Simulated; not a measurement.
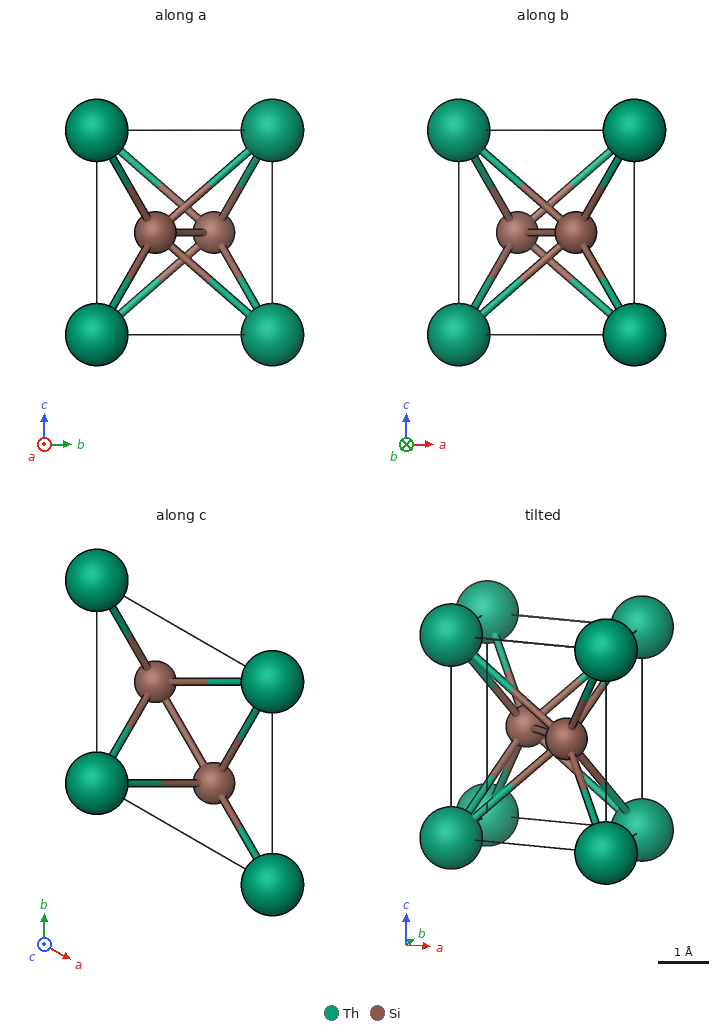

The crystal in a ball-and-stick representation, seen along the a axis, along the b axis, along the c axis and slightly off an axis. The edges of the conventional unit cell are marked.

Lattice parameters: a = 4.0869 Å, b = 4.0869 Å, c = 4.1143 Å, α = 90.000°, β = 90.000°, γ = 120.000°.

Q: Give the structure in the form of a CIF with its space group and independent sites.

A:
```cif
data_structure
_symmetry_space_group_name_H-M 'P 6/m m m'
_symmetry_Int_Tables_number 191
_cell_length_a 4.0869
_cell_length_b 4.0869
_cell_length_c 4.1143
_cell_angle_alpha 90.000
_cell_angle_beta 90.000
_cell_angle_gamma 120.000
_cell_volume 59.51
loop_
_atom_site_label
_atom_site_type_symbol
_atom_site_symmetry_multiplicity
_atom_site_Wyckoff_symbol
_atom_site_fract_x
_atom_site_fract_y
_atom_site_fract_z
_atom_site_occupancy
Th1 Th 1 a 0.0000 0.0000 0.0000 1
Si1 Si 2 d 0.3333 0.6667 0.5000 1
```

Origin of the cell: a structure type known for this compound. It was relaxed at fixed volume with DFT PBEsol, scalar-relativistic, plane waves, PAW.

A run of the PBEsol fixed-volume relaxation behind this (3 atoms in its input) took 2.4 s of wall time on 4 threads of AMD EPYC 9B14 (Zen 4), with a peak memory of 0.49 GiB. Command: `dft run input.yaml --threads 4 --pin off --max-ram 8192MiB --backend cpu --events-out ev --progress --plain --runs-dir out`. The host was shared, and the program was a development build.
